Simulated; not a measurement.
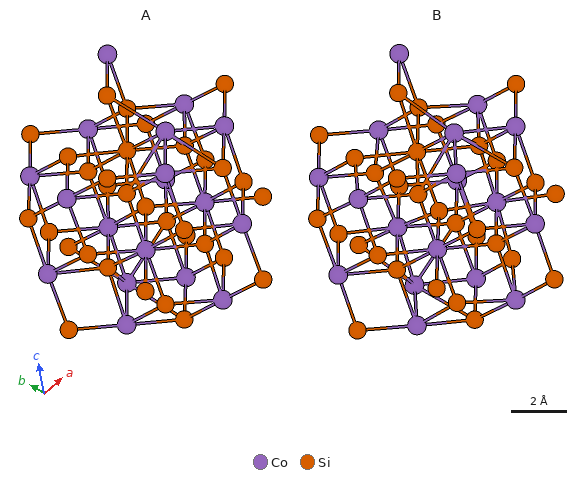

Two geometries of crystalline CoSi2 (a generated structure, set up in P1) (coarse preliminary run), drawn at one scale. One is the start of a relaxation, the other its converged end. Style: ball-and-stick. Shown: the atoms within 5.8 Å of the atom that moves most (axes of the cell of the calculation, reduced to other axes), slightly off an axis. Lengths and directions refer to the drawn axes.

Theory: DFT PBE, scalar-relativistic, plane waves, PAW. (plane-wave cutoff 420 eV; k-point mesh 2 × 2 × 2; occupations gaussian; smearing width 0.1 eV; mesh shifted by (0.5, 0.5, 0.5); collinear spin; cell and atoms relaxed; force threshold 0.04 eV/Å; at most 50 steps)

> Which of the two is the end point?

Structure B is the relaxed one. Case: Co and Si exchanged on 1 pairs of sites drawn at random in a supercell of the crystal. The energy falls by 45.1 meV per atom in 3 accepted moves (5 points after the start). The largest force component goes from 1.4 to 0.021 eV/Å. The pressure goes from 3.48 to −0.04 GPa. The line search rejected the trial step at point 3 of the run, counted from 0. The SCF was repeated once at an unchanged geometry on a basis and grid sized afresh for the cell, which shifted the energy by 0.1 meV per atom at most. The atom that moves furthest relative to the cell is a Si atom (0.17 Å roughly along [2 0 −3]). Largest moves by element: Si 0.17 Å, Co 0.14 Å. The volume changes by +2.1 %, with a 7.580 → 7.633 Å (+0.7 %), b 7.580 → 7.643 Å (+0.8 %), c 7.580 → 7.564 Å (−0.2 %), α 60.0° → 60.4°, β 60.0° → 60.3°, γ 60.0° → 60.4°. Near-neighbour distances that change, for instance: Si–Si 2.320 → 2.479 Å, Si–Si 2.292 → 2.445 Å, Co–Si 2.648 → 2.773 Å, Co–Co 2.289 → 2.412 Å. Among the angles between lasting bonds that change: Si–Si–Co 111.6° → 104.8°, Si–Si–Co 110.4° → 104.3°, Co–Si–Co 108.5° → 114.2°. The space group stays P1 (No. 1). The program noted that the starting moments weren't kept.

Limits of the set-up: the k-point mesh may be coarse for a cell with partly filled bands.

The PBE cell relaxation behind this (24 atoms in its input) needed 77 s on 4 threads of Intel Xeon 6975P-C (Granite Rapids), with a peak memory of 1.3 GiB. Launch command: `dft run input.yaml --threads 4 --pin off --max-ram 9216MiB --backend cpu --events-out ev --progress --plain --runs-dir out`. The host was shared, and the program was a development build.
